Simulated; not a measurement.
## Two runs on RbFeF3

System: RbFeF3 (Pm-3m, 5 atoms in the cell).
Method of run A: DFT, PBE, plane waves, PAW, Ueff = 3.01 eV on Fe d, spin-polarised.

The structure is a generated one, with these elements put on the sites of a known structure type; it need not be a known phase. Text and figures count atoms from 1; the logs count them from 0 in places.

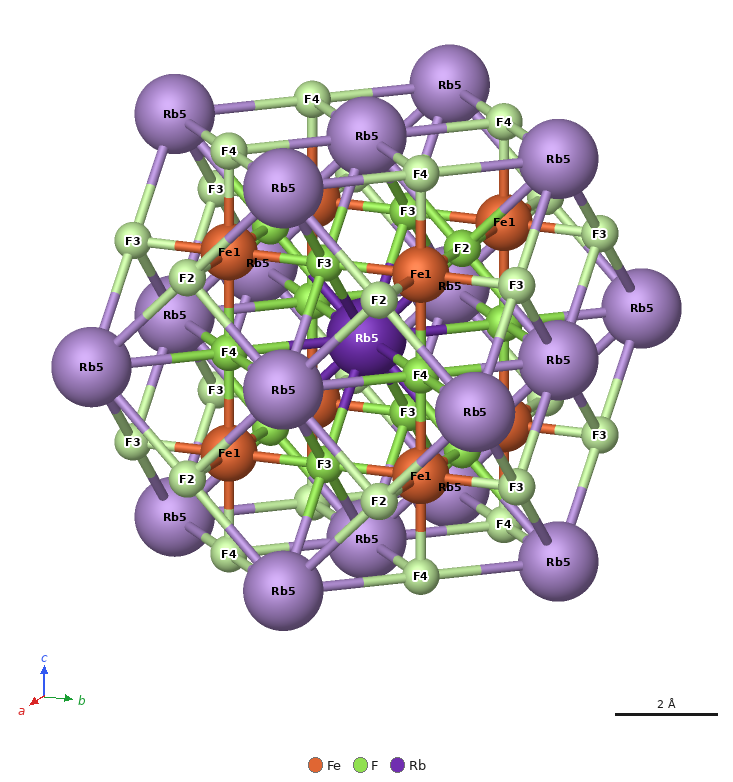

The input geometry (ball-and-stick view of the cell of the calculation, seen slightly off an axis; neighbours outside the cell are drawn fainter; atoms are numbered from 1 in the order of the input).

The input, run A:
```yaml
crystal:
  lattice:
    - [4.12127661, 0.0, 0.0]
    - [0.0, 4.12127661, 0.0]
    - [0.0, 0.0, 4.12127661]
  atoms:
    - { symbol: Fe, position: [0.0, 0.0, 0.0], spin: 3.4 }
    - { symbol: F, position: [0.5, 0.0, 0.0] }
    - { symbol: F, position: [0.0, 0.5, 0.0] }
    - { symbol: F, position: [0.0, 0.0, 0.5] }
    - { symbol: Rb, position: [0.5, 0.5, 0.5] }
kpoints:
  mp_grid: { grid: [5, 5, 5], shift: [0.5, 0.5, 0.5] }
magnetization:
  spin_polarized: true
scf:
  occupations: { method: tetrahedron_uncorrected }
hamiltonian:
  pseudopotentials: { kind: paw }
  xc: pbe
  hubbard:
    projectors: all-electron-ortho-atomic
    sites: [{ species: Fe, l: d, u_eff: 3.01 }]
basis:
  ecutwfc: 420
output:
  forces: true
  stress: true
  eigenvalues: true
```

Launched with:
```bash
dft run input.yaml --threads 1 --pin off --max-ram 2560MiB --backend cpu --events-out ev --progress --plain --runs-dir out
```

Hardware: 1 thread of Intel Xeon (Granite Rapids), 192 GiB of memory available, shared host.

Output, shortened to warnings, some set-up lines, iterations and results (run A):
```
Basis set: ecut = 420 eV, 1357 PW (Γ), exchange–correlation on 60×60×60 points (8 copies of the dense FFT grid, shifted against one another)
Symmetry: 48 space group operations
k-points: 10 of 125
Initial density: superposition of atomic densities (chi_scale 0.1, normalization cell, long waves kept (reshape's long-wave potential 0.00 eV rms))
[...]
SCF iter   1: F=—  HF=-10190.627938 eV  |F-HF|=—  |Δ(HF+E_count)|=         —  Δρ=3.97e-1 (↑1.71e-1 ↓3.97e-1)  dr2=1.98e2  dr2_m=1.17e1  M=0.857 μB ∫|m|=0.867 μB  β_m=0.30  …
SCF iter   2: F=—  HF=-10175.657066 eV  |F-HF|=—  |Δ(HF+E_count)|=    1.50e1  Δρ=1.20e-1 (↑5.59e-2 ↓1.20e-1)  dr2=7.05e0  dr2_m=2.42e0  M=4.000 μB ∫|m|=4.003 μB  β_m=1.00  …
SCF iter   3: F=—  HF=-10173.795219 eV  |F-HF|=—  |Δ(HF+E_count)|=    1.86e0  Δρ=4.00e-2 (↑3.20e-2 ↓4.00e-2)  dr2=2.13e0  dr2_m=2.56e-2  M=4.000 μB ∫|m|=4.011 μB  β_m=1.00  …
SCF iter   4: F=—  HF=-10174.221897 eV  |F-HF|=—  |Δ(HF+E_count)|=   4.27e-1  Δρ=2.04e-2 (↑2.04e-2 ↓1.44e-2)  dr2=6.88e-1  dr2_m=2.65e-2  M=4.000 μB ∫|m|=4.007 μB  β_m=0.30  …
SCF iter   5: F=—  HF=-10174.302153 eV  |F-HF|=—  |Δ(HF+E_count)|=   8.03e-2  Δρ=8.10e-3 (↑8.10e-3 ↓6.54e-3)  dr2=2.26e-1  dr2_m=9.72e-3  M=4.000 μB ∫|m|=4.013 μB  β_m=0.48  …
[... 46 lines ...]
SCF iter   2: F=-10175.396437 eV  HF=-10175.396437 eV  |F-HF|=4.18e-11  |Δ(HF+E_count)|=  2.36e-11  Δρ=3.24e-7 (↑2.87e-7 ↓3.24e-7)  dr2=4.86e-10  dr2_m=7.92e-12  M=4.000 μB …
SCF 5 converged in 2 iterations: F = -10175.396437 eV  dr2 = 4.86e-10
SCF iter   1: F=—  HF=-10175.396437 eV  |F-HF|=—  |Δ(HF+E_count)|=         —  Δρ=3.34e-7 (↑2.87e-7 ↓3.34e-7)  dr2=4.70e-10  dr2_m=8.84e-12  M=4.000 μB ∫|m|=4.010 μB  …
SCF iter   2: F=—  HF=-10175.396437 eV  |F-HF|=—  |Δ(HF+E_count)|=   3.12e-8  Δρ=1.89e-5 (↑1.36e-5 ↓1.89e-5)  dr2=2.83e-7  dr2_m=4.37e-8  M=4.000 μB ∫|m|=4.010 μB  …
SCF iter   3: F=-10175.396437 eV  HF=-10175.396437 eV  |F-HF|=1.42e-8  |Δ(HF+E_count)|=   3.22e-8  Δρ=3.84e-6 (↑3.84e-6 ↓3.18e-6)  dr2=1.56e-8  dr2_m=8.50e-10  M=4.000 μB …
an SCF along what the orbitals of the run's state read of its open shells (or to have them read: on a GPU, or by another smearing), with 44 of the crystal's symmetry operations given up (39 k-points in place of 10), reached no lower state that the run goes on to. This is no proof of a minimum
SCF converged after 3 iterations
Magnetization: 4.0000 μB (25.0000 up, 21.0000 down)
Absolute magnetization: 4.0102 μB (∫|ρ↑−ρ↓|, with the PAW one-centre terms)
Spin contamination: 0.0039 ħ² per cell (⟨S²⟩ above its minimum at these occupations)
Per-site moments (μB) at R_I (Å): [(3.448933573507922, 0.8500133008124999), (0.06507797440808713, 0.8500133008124999), (0.05463176055895136, 0.8500133008124999), (0.06507797440808864, 0.8500133008124999), (-0.00015308049250191047, 1.2021003382065587)]
Free energy (F): -10175.396436 eV
Harris-Foulkes:  -10175.396436 eV  (|F-HF|=4.55e-11)
Internal energy: -10175.396436 eV  (E = F + TS)
E sigma→0 (E₀):  -10175.396436 eV
Fermi energy:    7.762856 eV
--- Per-component energies (eV) ---
  E_band       = -495.399923
  E_kinetic    = 1154.415173
  E_local      = -5429.587642  (includes V_loc(G=0)·N_el)
  E_nonlocal   = 629.456821
  E_hartree    = 2147.575037
  E_xc         = -485.411980
  E_vxc        = -592.149212  (∫ρ·V_xc dr)
  E_hubbard    = 0.359445  (on-site DFT+U / exact-exchange correction)
  E_vhub       = -8.644355  (the Hubbard potential's part of the band-sum identity)
  E_paw        = -4593.185981  (= ΣΔE_a)
  E_vpaw       = -544.046750  (= ΣTr[D̂ρ^β])
  E_aug_tail   = 0.006961  (compensation charges beyond the density's cutoff)
  E_ewald      = -3599.024271
  E_smearing   = -0.000000  (= −TS)
  E_closure    = -0.000000  (closes the sum)
  Σ components = -10175.396436   (vs F -10175.396436, Δ=0.00e0)
--- Forces (eV/Å), atoms counted from 1 ---
  atom   1  Fe     0.00000000     0.00000000     0.00000000
  atom   2  F      0.00000000     0.00000000     0.00000000
  atom   3  F      0.00000000     0.00000000     0.00000000
  atom   4  F     -0.00000000     0.00000000     0.00000000
  atom   5  Rb    -0.00000000     0.00000000    -0.00000000
  max |Σ_I F_I| component: 6.00e-29 eV/Å
--- Stress (GPa, compression-positive) ---
        6.749545       0.000000      -1.197808
        0.000000       8.672450       0.000000
       -1.197808       0.000000       6.749545
  P = ⅓ Tr σ = 7.3905 GPa (73.905 kbar)
Occupation matrices written to [file]
```

For run B the input was changed thus:
```diff
-  mp_grid: { grid: [5, 5, 5], shift: [0.5, 0.5, 0.5] }
+  mp_grid: { grid: [5, 5, 5], shift: [0, 0, 0] }
-  occupations: { method: tetrahedron_uncorrected }
+  occupations: { method: fermi_dirac }
```

What does this change do to the results?

The free energy of run B is 0.10 meV per atom higher, the joint effect of these numerical settings. On the same kind of shared host run B took about 1.4 times as long.

Output, shortened to warnings, some set-up lines, iterations and results (run B):
```
Basis set: ecut = 420 eV, 1357 PW (Γ), exchange–correlation on 60×60×60 points (8 copies of the dense FFT grid, shifted against one another)
Symmetry: 48 space group operations
k-points: 10 of 125
Initial density: superposition of atomic densities (chi_scale 0.1, normalization cell, long waves kept (reshape's long-wave potential 0.00 eV rms))
[...]
SCF iter   1: F=—  HF=-10190.843764 eV  |F-HF|=—  |Δ(HF+E_count)|=         —  Δρ=3.96e-1 (↑1.71e-1 ↓3.96e-1)  dr2=1.97e2  dr2_m=1.16e1  M=0.823 μB ∫|m|=0.833 μB  β_m=0.30  …
SCF iter   2: F=—  HF=-10175.728541 eV  |F-HF|=—  |Δ(HF+E_count)|=    1.51e1  Δρ=1.20e-1 (↑5.60e-2 ↓1.20e-1)  dr2=7.08e0  dr2_m=2.45e0  M=4.018 μB ∫|m|=4.020 μB  β_m=1.00  …
SCF iter   3: F=—  HF=-10173.873995 eV  |F-HF|=—  |Δ(HF+E_count)|=    1.85e0  Δρ=3.92e-2 (↑3.20e-2 ↓3.92e-2)  dr2=2.10e0  dr2_m=2.10e-2  M=4.000 μB ∫|m|=4.010 μB  β_m=1.00  …
SCF iter   4: F=—  HF=-10174.314582 eV  |F-HF|=—  |Δ(HF+E_count)|=   4.41e-1  Δρ=2.03e-2 (↑2.03e-2 ↓1.44e-2)  dr2=6.82e-1  dr2_m=2.61e-2  M=4.000 μB ∫|m|=4.007 μB  β_m=0.30  …
SCF iter   5: F=—  HF=-10174.393245 eV  |F-HF|=—  |Δ(HF+E_count)|=   7.87e-2  Δρ=8.08e-3 (↑8.08e-3 ↓6.52e-3)  dr2=2.25e-1  dr2_m=9.61e-3  M=4.000 μB ∫|m|=4.012 μB  β_m=0.48  …
[... 27 lines ...]
SCF iter   3: F=-10175.395928 eV  HF=-10175.395928 eV  |F-HF|=1.27e-11  |Δ(HF+E_count)|=  9.09e-12  Δρ=2.71e-7 (↑2.71e-7 ↓2.14e-7)  dr2=8.02e-12  dr2_m=3.39e-11  M=4.000 μB …
SCF 4 converged in 3 iterations: F = -10175.395928 eV  dr2 = 8.02e-12
SCF iter   1: F=—  HF=-10175.395928 eV  |F-HF|=—  |Δ(HF+E_count)|=         —  Δρ=2.68e-7 (↑2.68e-7 ↓2.13e-7)  dr2=8.50e-12  dr2_m=3.32e-11  M=4.000 μB ∫|m|=4.010 μB  …
SCF iter   2: F=—  HF=-10175.395928 eV  |F-HF|=—  |Δ(HF+E_count)|=   2.87e-8  Δρ=1.68e-5 (↑1.21e-5 ↓1.68e-5)  dr2=2.42e-7  dr2_m=3.11e-8  M=4.000 μB ∫|m|=4.010 μB  …
SCF iter   3: F=-10175.395928 eV  HF=-10175.395928 eV  |F-HF|=1.31e-8  |Δ(HF+E_count)|=   2.94e-8  Δρ=3.61e-6 (↑3.61e-6 ↓2.82e-6)  dr2=1.36e-8  dr2_m=7.10e-10  M=4.000 μB …
an SCF along what the orbitals of the run's state read of its open shells (or to have them read: on a GPU, or by another smearing), with 44 of the crystal's symmetry operations given up (39 k-points in place of 10), reached no lower state that the run goes on to. This is no proof of a minimum
SCF converged after 3 iterations
Magnetization: 4.0000 μB (25.0000 up, 21.0000 down)
Absolute magnetization: 4.0102 μB (∫|ρ↑−ρ↓|, with the PAW one-centre terms)
Spin contamination: 0.0039 ħ² per cell (⟨S²⟩ above its minimum at these occupations)
Per-site moments (μB) at R_I (Å): [(3.4489427665429355, 0.8500133008124999), (0.06507191061524796, 0.8500133008124999), (0.05462577390488632, 0.8500133008124999), (0.06507191061524899, 0.8500133008124999), (-0.00015296385075624168, 1.2021003382065587)]
Free energy (F): -10175.395928 eV
Harris-Foulkes:  -10175.395928 eV  (|F-HF|=1.27e-11)
Internal energy: -10175.395923 eV  (E = F + TS)
E sigma→0 (E₀):  -10175.395925 eV
Entropy (-TS):   -0.000005 eV (-0.001 meV/atom)
Fermi energy:    8.812753 eV
--- Per-component energies (eV) ---
  E_band       = -495.400758
  E_kinetic    = 1154.432240
  E_local      = -5429.583661  (includes V_loc(G=0)·N_el)
  E_nonlocal   = 629.437893
  E_hartree    = 2147.570417
  E_xc         = -485.416262
  E_vxc        = -592.154712  (∫ρ·V_xc dr)
  E_hubbard    = 0.359438  (on-site DFT+U / exact-exchange correction)
  E_vhub       = -8.644354  (the Hubbard potential's part of the band-sum identity)
  E_paw        = -4593.178678  (= ΣΔE_a)
  E_vpaw       = -544.036100  (= ΣTr[D̂ρ^β])
  E_aug_tail   = 0.006961  (compensation charges beyond the density's cutoff)
  E_ewald      = -3599.024271
  E_smearing   = -0.000005  (= −TS)
  E_closure    = 0.000000  (closes the sum)
  Σ components = -10175.395928   (vs F -10175.395928, Δ=0.00e0)
--- Forces (eV/Å), atoms counted from 1 ---
  atom   1  Fe     0.00000000     0.00000000     0.00000000
  atom   2  F      0.00000000     0.00000000    -0.00000000
  atom   3  F      0.00000000     0.00000000     0.00000000
  atom   4  F     -0.00000000     0.00000000     0.00000000
  atom   5  Rb    -0.00000000     0.00000000     0.00000000
  max |Σ_I F_I| component: 7.97e-29 eV/Å
--- Stress (GPa, compression-positive) ---
        6.747894       0.000000      -1.197987
        0.000000       8.670971       0.000000
       -1.197987       0.000000       6.747894
  P = ⅓ Tr σ = 7.3889 GPa (73.889 kbar)
Occupation matrices written to [file]
```

The two runs side by side:

| quantity | run A | run B |
| --- | --- | --- |
| outcome | converged | converged |
| free energy per atom (eV) | −2035.0793 | −2035.0792 |
| gap on the mesh (eV) | 2.19 | – |
| net moment of the cell (μB) | 4.00 | 4.00 |
| absolute moment of the cell (μB) | 4.01 | 4.01 |
| pressure (GPa) | 7.39 | 7.39 |
| largest force (eV/Å) | 0.000 | 0.000 |
| irreducible k-points | 27 | 27 |
| plane waves at Γ | 1357 | 1357 |
| wall time (shared host) | 32 s | 45 s |

For both runs: The cell is under a pressure of 7.4 GPa at this level, so it is not at its volume of zero pressure.
